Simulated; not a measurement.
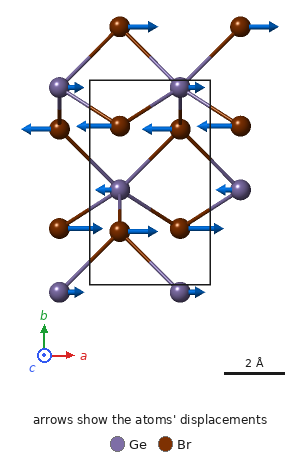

One vibrational mode of a crystal of GeBr₂ (a generated structure) at the zone centre. The blue arrows give the relative displacements of the atoms. Style: ball-and-stick. Shown: the cell of the calculation, along the c axis.

These are results of DFT PBE, scalar-relativistic, plane waves, PAW, not measurements.

Input
```yaml
crystal:
  lattice:
    - [4.0845157787, 0.0, 0.0413372147]
    - [0.0, 6.9267527439, 0.0]
    - [-0.0734372323, 0.0, 7.1284790098]
  atoms:
    - { symbol: Ge, position: [0.7502104048, 0.9642411003, 0.7185122047] }
    - { symbol: Ge, position: [0.2497895952, 0.4642411003, 0.2814877953] }
    - { symbol: Br, position: [0.7500534252, 0.7607376497, 0.4213598446] }
    - { symbol: Br, position: [0.7498980099, 0.275668412, 0.1125560519] }
    - { symbol: Br, position: [0.2499465748, 0.2607376497, 0.5786401554] }
    - { symbol: Br, position: [0.2501019901, 0.775668412, 0.8874439481] }
basis:
  ecutwfc: 420
kpoints:
  mp_grid: { grid: [8, 4, 4] }
hamiltonian:
  xc: pbe
scf:
  occupations: { method: fixed }
output:
  eigenvalues: true
phonons:
  method: dfpt
  dielectric: true
  rigid_motions: translations
  eigenvectors: true
  qmesh: [2, 1, 1]
  temperatures: { t_max: 1000, t_step: 100 }
  qpath:
    path:
      - [0.0, 0.0, 0.0]
      - [0.0, 0.5, 0.0]
      - [0.0, 0.5, 0.5]
      - [0.0, 0.0, 0.5]
      - [0.0, 0.0, 0.0]
      - [-0.5, 0.0, 0.5]
      - [-0.5, 0.5, 0.5]
      - [0.0, 0.5, 0.0]
      - [-0.5, 0.5, 0.0]
      - [-0.5, 0.0, 0.0]
      - [0.0, 0.0, 0.0]
    npoints: 8
```

Launched with:
```bash
dft run input.yaml --threads 1 --pin off --max-ram 2560MiB --backend cpu --events-out ev --progress --plain --runs-dir out
```

Frequencies are those without the non-analytic (LO–TO) term.

Q: Describe the mode and give its frequency.

A: This is the A mode at 85 cm⁻¹, optical level 9 of 15, counted from below, infrared- and Raman-active by symmetry. All motion is along a; atoms of one kind move against one another, with no net shift of any sublattice; it stretches the Br–Ge bonds (2.71 Å); the kinetic energy is shared as Br 90 %, Ge 10 %.

Cost: the PBE phonon run behind this needed 12 min on one thread of Intel Xeon 6975P-C (Granite Rapids), with a peak memory of 2.2 GiB. The host was shared, so the time is rough. The program was a development build.
